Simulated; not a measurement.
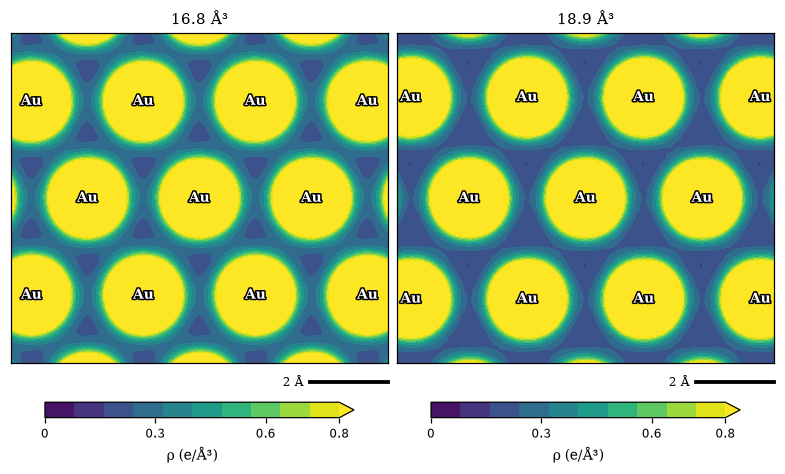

Au. The valence electron density of cells scaled evenly to different volumes (given per atom above each panel), on the (001) plane of each (indices in the axes of the cell below), at one length scale and on one colour scale.

A generated structure, not necessarily the stable one.

Level of theory: DFT, r2SCAN, plane waves (500 eV) with PAW, scalar-relativistic.

The density is the valence pseudo-density of a PAW calculation; it isn't the true density close to the nuclei.

The largest cell:

```
CELL_PARAMETERS angstrom
-1.64737 1.99622 1.46471
1.99622 -1.64737 1.46471
3.44479 3.44479 -0.82579
ATOMIC_POSITIONS crystal
Au 0.04133 0.95867 0.00000
Au 0.70867 0.29133 0.50000
```

| volume (Å³/atom) | Au–Au contact in the plane (Å) | ρ at its midpoint (e/Å³) | 
| --- | --- | --- |
| 16.81 | 2.859 | 0.283 | 
| 17.51 | 2.899 | ? | 
| 18.91 | 2.974 | 0.232 | 

Q: What values belong in the row with question marks?

A: Over the known rows ln ρ falls by 1.73 per Å of Au–Au distance (the line through the two), which gives 0.264 e/Å³ at 2.899 Å; the calculation gives 0.263 e/Å³.

Time and hardware: 3 timed runs behind this (inputs of 2 atoms) took 55 s to 1.8 min of wall time each, on one thread of Intel Xeon Platinum 8259CL (Skylake/Cascade Lake). Launch command: `dft run input.yaml --threads 1 --pin off --max-ram 3584MiB --backend cpu --events-out ev --progress --plain --runs-dir out`. The hosts were shared with other jobs. The program was a development build.
